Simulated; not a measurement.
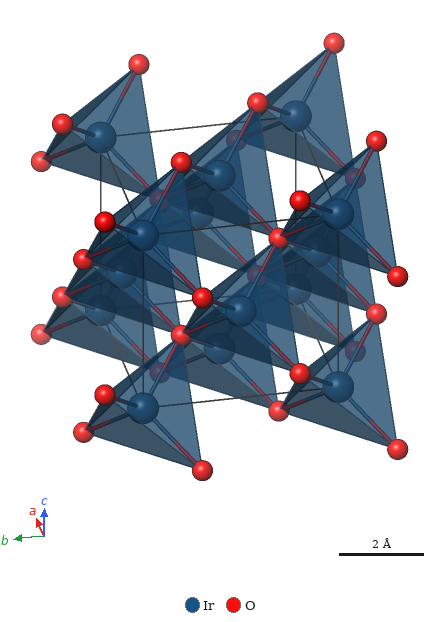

The starting structure (polyhedral view of the cell 4 times as large as that of the calculation, set on its symmetry axes, seen at an oblique angle; polyhedra are completed across the faces of the cell). An atom can appear more than once, as a periodic image.

# Geometry relaxation of IrO

- system: IrO (F-43m, 2 atoms in the cell)
- method: DFT PBE, scalar-relativistic, plane waves, PAW, no spin polarisation

The structure was built on a prototype by a generator; it need not be a known phase.

Output:
```
Engine: dft, x86_64-unknown-linux-gnu
Pseudopotentials: kind: paw
Pseudopotential: Ir, paw, valence charge 17, recommended cutoff 420 eV (normal), Ir.paw
Pseudopotential: O, paw, valence charge 6, recommended cutoff 420 eV (normal), O.paw
Functional definition: PBE
  parameter kappa = 0.804
  parameter beta = 0.06672455060314922
  exchange = pbe_x(kappa = kappa, mu = beta*pi^2/3)
  correlation = pbe_c(beta = beta)
Crystal: 2 atoms, lattice volume = 27.124 Å³
Basis set: ecut = 420 eV, 531 PW (Γ), exchange–correlation on 48×48×48 points (8 copies of the dense FFT grid, shifted against one another)
Bands: 16, of which v1, the nominal top of the filled ones, is band 12 counted from 1 (11 counted from 0)
Symmetry: 24 space group operations
Space group: F-43m (ITA 216), of the structure as read, at distance tolerance 3.0e-5 Å
k-points: 145 of 4096 (time reversal used)
Non-local potential: Ir, projectors of the file, l = 0: 3, l = 1: 2, l = 2: 2, l = 3: 1
Non-local potential: O, projectors of the file, l = 0: 2, l = 1: 2, l = 2: 1
PAW form: soft (Blöchl's): semilocal exchange-correlation on the pseudo side does not see the compensation charge
PAW one-centre angular grid: Ir, 590 points (default); XC on 64 Gauss nodes
PAW one-centre angular grid: O, 110 points (default); XC on 64 Gauss nodes
Initial density: superposition of atomic densities (neutral atoms: chi_scale 0, normalization atom), corrected by the library's trained network
Initial wavefunctions: pseudopotential atomic-orbital guess
Functional: x = pbe(κ = 0.804, μ = 0.2195149727645171), c = pbe(β = 0.06672455060314922)
SCF iter   1: F=—  HF=-12498.872570 eV  |F-HF|=—  |Δ(HF+E_count)|=         —  Δρ=5.38e-3  dr2=4.49e-3  ethr=1.77e-3  ⟨swp⟩=4.6  Hψ=10067  notcnv=0
preconditioner: auto → LDOS  [metal: Δε(μ)=0.013 eV  Ē_g=11.928 eV  σ=0.100 eV  W_gap=0.08  n_scr=14 (ndim 8)  ℏωp=27.6 eV  f_vac=0.013  D(μ)=2.01/eV (n_scr^D=14)  β→1.0]
SCF iter   2: F=—  HF=-12498.875398 eV  |F-HF|=—  |Δ(HF+E_count)|=   2.83e-3  Δρ=1.27e-3  dr2=2.05e-4  ethr=1.95e-5  ⟨swp⟩=2.0  Hψ=4950  notcnv=0
preconditioner: auto → Kerker (q_TF=auto, 2.654 Å⁻¹)  [metal: Δε(μ)=0.015 eV  Ē_g=11.933 eV  σ=0.100 eV  W_gap=0.08  n_scr=14 (ndim 8)  ℏωp=27.6 eV  f_vac=0.008  D(μ)=2.01/eV (n_scr^D=14)  β→0.5]
SCF iter   3: F=—  HF=-12498.875434 eV  |F-HF|=—  |Δ(HF+E_count)|=   3.59e-5  Δρ=4.59e-4  dr2=3.67e-5  ethr=8.91e-7  ⟨swp⟩=2.1  Hψ=3792  notcnv=0
SCF iter   4: F=—  HF=-12498.875485 eV  |F-HF|=—  |Δ(HF+E_count)|=   5.07e-5  Δρ=2.03e-4  dr2=8.36e-6  ethr=1.60e-7  ⟨swp⟩=2.0  Hψ=3152  notcnv=0
SCF iter   5: F=—  HF=-12498.875490 eV  |F-HF|=—  |Δ(HF+E_count)|=   5.44e-6  Δρ=4.84e-5  dr2=4.90e-7  ethr=3.63e-8  ⟨swp⟩=2.1  Hψ=3104  notcnv=0
SCF iter   6: F=-12498.875491 eV  HF=-12498.875491 eV  |F-HF|=3.31e-10  |Δ(HF+E_count)|=   2.52e-7  Δρ=6.61e-6  dr2=1.28e-8  ethr=4.35e-10  ⟨swp⟩=5.6  Hψ=9938  notcnv=0
SCF 1 converged in 6 iterations: F = -12498.875491 eV  dr2 = 1.28e-8
  greatest PAW one-centre occupation: 1.000 electrons in one spin orbital (limit 2), on the Ir atom at site 0 (counted from 0), in its partial waves of l = 0
relax step   1: F+E_penalty+E_count = -12498.87549052 eV  Δ(F+E_penalty+E_count) = +0.000e0 eV  max|allowed force component| = 3.886e-16 eV/Å  Δτ_max = 0.0000 Å  P = +0.031 GPa  Ω = 27.124 Å³  (6 SCF iters, dr2 threshold 1.00e-7 eV, accepted)
Initial density: handed on by an earlier stage of this run
Initial wavefunctions: pseudopotential atomic-orbital guess (no wavefunctions were taken with the density)
iter 1 solved again at ethr=5.10e-8 eV; its pass at ethr=3.10e-3 eV (dr2=1.17e-5 eV) is discarded
SCF iter   1: F=—  HF=-12498.875469 eV  |F-HF|=—  |Δ(HF+E_count)|=         —  Δρ=7.28e-6  dr2=1.66e-8  ethr=5.10e-8  ⟨swp⟩=3.0  Hψ=16638  notcnv=0
preconditioner: auto → Kerker (q_TF=auto, 2.654 Å⁻¹)  [metal: Δε(μ)=0.015 eV  Ē_g=11.931 eV  σ=0.100 eV  W_gap=0.08  n_scr=14 (ndim 8)  ℏωp=27.6 eV  f_vac=0.006  D(μ)=2.01/eV (n_scr^D=14)]
SCF iter   2: F=—  HF=-12498.875491 eV  |F-HF|=—  |Δ(HF+E_count)|=   2.19e-5  Δρ=5.35e-6  dr2=7.67e-9  ethr=7.21e-11  ⟨swp⟩=2.1  Hψ=3888  notcnv=0
SCF iter   3: F=—  HF=-12498.875491 eV  |F-HF|=—  |Δ(HF+E_count)|=  1.82e-10  Δρ=2.83e-6  dr2=2.64e-9  ethr=3.34e-11  ⟨swp⟩=1.0  Hψ=2320  notcnv=0
SCF iter   4: F=—  HF=-12498.875491 eV  |F-HF|=—  |Δ(HF+E_count)|=  1.46e-11  Δρ=6.93e-7  dr2=9.46e-11  ethr=1.15e-11  ⟨swp⟩=2.3  Hψ=3067  notcnv=0
SCF iter   5: F=—  HF=-12498.875491 eV  |F-HF|=—  |Δ(HF+E_count)|=    0.00e0  Δρ=4.05e-7  dr2=3.25e-11  ethr=1.00e-12  ⟨swp⟩=1.0  Hψ=2320  notcnv=0
iter 6 did not close the SCF: its close was put off for the readings that it lacked (scf_convergence_deferred on its scf_iter line)
SCF iter   6: F=-12498.875491 eV  HF=-12498.875491 eV  |F-HF|=1.27e-11  |Δ(HF+E_count)|=    0.00e0  Δρ=1.95e-7  dr2=8.07e-12  ethr=1.00e-12  ⟨swp⟩=1.0  Hψ=2320  notcnv=0
iter 7 did not close the SCF: its close was put off for the readings that it lacked (scf_convergence_deferred on its scf_iter line)
SCF iter   7: F=-12498.875491 eV  HF=-12498.875491 eV  |F-HF|=1.82e-12  |Δ(HF+E_count)|=  3.64e-12  Δρ=6.79e-8  dr2=9.98e-13  ethr=1.00e-12  ⟨swp⟩=1.0  Hψ=2320  notcnv=0
iter 8 did not close the SCF: its close was put off for the readings that it lacked (scf_convergence_deferred on its scf_iter line)
SCF iter   8: F=-12498.875491 eV  HF=-12498.875491 eV  |F-HF|=0.00e0  |Δ(HF+E_count)|=  3.64e-12  Δρ=8.30e-9  dr2=1.59e-14  ethr=1.00e-12  ⟨swp⟩=1.0  Hψ=2320  notcnv=0
iter 9 did not close the SCF: its close was put off for the readings that it lacked (scf_convergence_deferred on its scf_iter line)
SCF iter   9: F=-12498.875491 eV  HF=-12498.875491 eV  |F-HF|=1.82e-12  |Δ(HF+E_count)|=    0.00e0  Δρ=2.93e-9  dr2=1.73e-15  ethr=1.00e-12  ⟨swp⟩=1.0  Hψ=2320  notcnv=0
SCF iter  10: F=-12498.875491 eV  HF=-12498.875491 eV  |F-HF|=5.46e-12  |Δ(HF+E_count)|=  1.82e-12  Δρ=1.63e-10  dr2=7.16e-18  ethr=1.00e-12  ⟨swp⟩=1.8  Hψ=5435  notcnv=0
SCF 2 converged in 10 iterations: F = -12498.875491 eV  dr2 = 7.16e-18
relax step   2: F+E_penalty+E_count = -12498.87549052 eV  Δ(F+E_penalty+E_count) = -1.142e-9 eV  max|allowed force component| = 3.516e-16 eV/Å  Δτ_max = 0.0000 Å  P = +0.031 GPa  Ω = 27.124 Å³  stress off target by 3.11e-2 GPa  SCF on the basis re-selected at this cell (its energy is not comparable with the rows above)  (10 SCF iters)
```

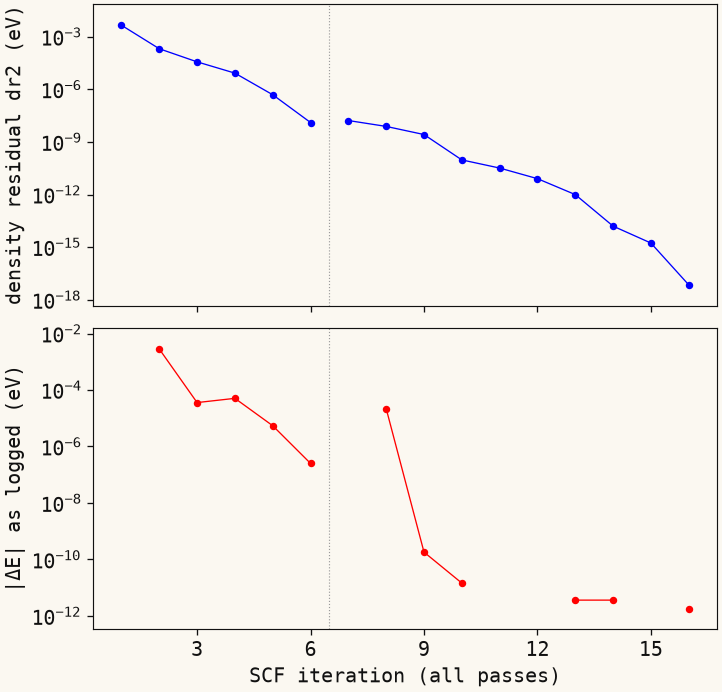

Convergence of the self-consistent field: density residual dr2 and size of the energy change against the SCF iteration. The dotted lines part the SCF passes of the relaxation: geometry steps, rejected trials and re-solves on a re-selected basis. The passes take 6 and 10 iterations.

```
basis re-selected at this cell: Δ(F+E_penalty+E_count) = -1.142e-9 eV, ΔP = +0.000 GPa vs the last step (what re-selecting the basis moved, of the pressure what is left beyond the Pulay correction that the steps carried, after the strain that the cell walked since its last selection, with what the two solves' SCF thresholds leave and, on support functions, any second-order correction that the steps lacked; it is no measure of the basis error at this ecutwfc). This SCF's stress stands 3.11e-2 GPa from its target on what of the cell is left free (relax.cell.stress_tol is 5.00e-2 GPa) and its largest allowed force component is 3.52e-16 eV/Å (relax.f_tol is 1.00e-2 eV/Å): within both
SCF converged after 10 iterations
Free energy (F): -12498.875491 eV
Harris-Foulkes:  -12498.875491 eV  (|F-HF|=5.46e-12)
Internal energy: -12498.865456 eV  (E = F + TS)
E sigma→0 (E₀):  -12498.870473 eV
Entropy (-TS):   -0.010035 eV (-5.017 meV/atom)
Fermi energy:    15.352797 eV
--- Per-component energies (eV) ---
  E_band       = -230.983475
  E_kinetic    = 796.615045
  E_local      = -1910.680763  (includes V_loc(G=0)·N_el)
  E_nonlocal   = 122.367562
  E_hartree    = 709.035055
  E_xc         = -338.475989
  E_vxc        = -389.823999  (∫ρ·V_xc dr)
  E_paw        = -9381.408454  (= ΣΔE_a)
  E_vpaw       = -267.533803  (= ΣTr[D̂ρ^β])
  E_aug_tail   = 0.002374  (compensation charges beyond the density's cutoff)
  E_ewald      = -2496.320286
  E_smearing   = -0.010035  (= −TS)
  E_closure    = 0.000000  (closes the sum)
  Σ components = -12498.875491   (vs F -12498.875491, Δ=0.00e0)
--- Forces (eV/Å), atoms counted from 1 ---
  atom   1  Ir    -0.00000000     0.00000000     0.00000000
  atom   2  O      0.00000000    -0.00000000    -0.00000000
  max |Σ_I F_I| component: 1.85e-16 eV/Å
--- Stress (GPa, compression-positive) ---
        0.031124       0.000000       0.000000
       -0.000000       0.031124      -0.000000
        0.000000      -0.000000       0.031124
  P = ⅓ Tr σ = 0.0311 GPa (0.311 kbar)
--- Band table (eV; the first three rows and the last of 145) ---
  k-point 0: bands = ["-77.2927", "-34.1846", "-34.1846", "-34.1846", "-6.1497", "7.2293", "7.2293", "7.2293", "12.8267", "13.0822", "13.0822", "16.9472", "16.9472", "16.9472", "28.3295", "28.3295"]
  k-point 1: bands = ["-77.2926", "-34.1879", "-34.1851", "-34.1851", "-6.1300", "7.1838", "7.2515", "7.2515", "13.0043", "13.0624", "13.0624", "16.8508", "16.9427", "16.9427", "27.7082", "28.3890"]
  k-point 2: bands = ["-77.2923", "-34.1972", "-34.1865", "-34.1865", "-6.0742", "7.0802", "7.3137", "7.3137", "13.0172", "13.0172", "13.4871", "16.5839", "16.9156", "16.9156", "26.4020", "28.5545"]
  k-point 144: bands = ["-77.2892", "-34.2514", "-34.2342", "-34.2162", "-5.5065", "7.3808", "7.7106", "8.6682", "11.9530", "12.7210", "13.8768", "14.7200", "15.9500", "22.1762", "23.2228", "24.7283"]
--- Relaxed structure (1 steps of the walk, 1 accepted, 1 SCFs on fresh bases) ---
  F+E_penalty+E_count = -12498.87549052 eV   max|allowed force component| = 3.516e-16 eV/Å   (the final SCF, on the basis selected at the relaxed cell)
  cell:  # Å, volume = 27.1241 Å³
    - [0.0, 2.3847436051, 2.3847436051]
    - [2.3847436051, 0.0, 2.3847436051]
    - [2.3847436051, 2.3847436051, 0.0]
  atoms:
    - { symbol: Ir, position: [0.0, 0.0, 0.0] }
    - { symbol: O, position: [0.25, 0.25, 0.25] }
```

Trajectory as extended XYZ (Å, eV, eV/Å), 2 frames, from step=1 to step=2:
```
2
Lattice="0.0000 2.3847 2.3847 2.3847 0.0000 2.3847 2.3847 2.3847 0.0000" Properties=species:S:1:pos:R:3:forces:R:3 step=1 energy=-12498.87549 pressure_GPa=0.03
Ir    0.0000    0.0000    0.0000    0.0000   0.0000   0.0000
O     1.1924    1.1924    1.1924    0.0000   0.0000   0.0000
2
Lattice="0.0000 2.3847 2.3847 2.3847 0.0000 2.3847 2.3847 2.3847 0.0000" Properties=species:S:1:pos:R:3:forces:R:3 step=2 energy=-12498.87549 pressure_GPa=0.03
Ir    0.0000    0.0000    0.0000    0.0000   0.0000   0.0000
O     1.1924    1.1924    1.1924    0.0000   0.0000   0.0000
```

The run was set up as follows.

Input file:
```yaml
crystal:
  lattice:
    - [0.0, 2.3847436051, 2.3847436051]
    - [2.3847436051, 0.0, 2.3847436051]
    - [2.3847436051, 2.3847436051, 0.0]
  atoms:
    - { symbol: Ir, position: [0.0, 0.0, 0.0] }
    - { symbol: O, position: [0.25, 0.25, 0.25] }
basis:
  ecutwfc: 420
kpoints:
  mp_grid: { grid: [16, 16, 16] }
hamiltonian:
  xc: pbe
scf:
  occupations: { method: gaussian, width: 0.1 }
output:
  forces: true
  stress: true
  eigenvalues: true
relax:
  adjacent_minimum: "off"
  f_tol: 0.01
  max_steps: 80
  cell: { stress_tol: 0.05 }
```

Run as:
```bash
dft run input.yaml --threads 1 --pin off --max-ram 2560MiB --backend cpu --events-out ev --progress --plain --runs-dir out
```

Key numbers:

| quantity | value |
| --- | --- |
| outcome | converged |
| space group (tolerance 0.01 Å) | F-43m (216) |
| electrons treated | 23 |
| free energy | −12498.8755 eV |
| Fermi energy | 15.353 eV |
| gap on the k-point mesh | none (metallic) |
| pressure | 0.03 GPa |
| final volume | 27.12 Å³ |
| largest force (length of the vector) at the end | under 0.001 eV/Å |
| final cell | a = 3.373 Å, b = 3.373 Å, c = 3.373 Å, α = 60.00°, β = 60.00°, γ = 60.00° |
| hardware | 1 thread of Intel Xeon @ 2.50GHz (Skylake/Cascade Lake), 16 GiB of memory available, shared host |
| wall time | 11 s |
| peak memory | 0.44 GiB |

Notes:

Spin–orbit coupling is left out, which matters for Ir. The cell holds an odd number of electrons but the run has no spin polarisation.
